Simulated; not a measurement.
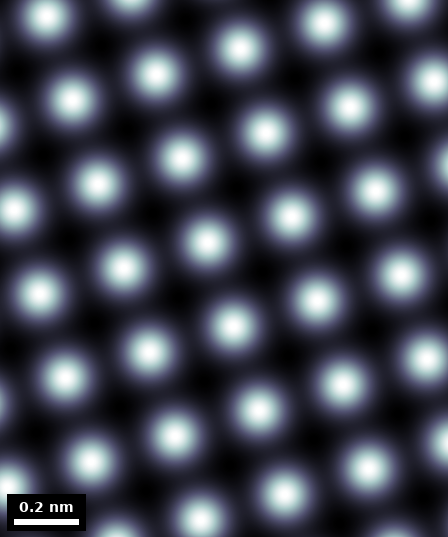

iDPC-like image of Tb. Simulated as the projected potential of neutral atoms (B = 0.3 Å²) blurred by a 1.02 Å probe, the thin-sample limit of integrated differential phase contrast. The display is stretched by a gamma of 0.8; percentages refer to the linear signal.

> Measure the repeat of the pattern.

The pattern repeats on a square net with a repeat of 2.7 Å.

> What is the plane group of the image?

p4mm: fourfold points with mirror lines through them along the axes and the diagonals.

> How many columns does the smallest repeating cell hold, and how many levels of brightness?

1 column in the primitive cell of 7.5 Å², all of one brightness.

The crystal is Tb (Im-3m, No. 229) seen along [001]. Structure used: the end point of a relaxation with DFT, PBEsol, plane waves (420 eV) with PAW, scalar-relativistic; the starting structure was generated, so it need not be a known form of this composition.

Run time: the PBEsol relaxation behind this needed 86 s of wall time on 4 threads of Intel Xeon at 2.5 GHz (Skylake/Cascade Lake), with a peak memory of 0.37 GiB. The host was shared, and the program was a development build.
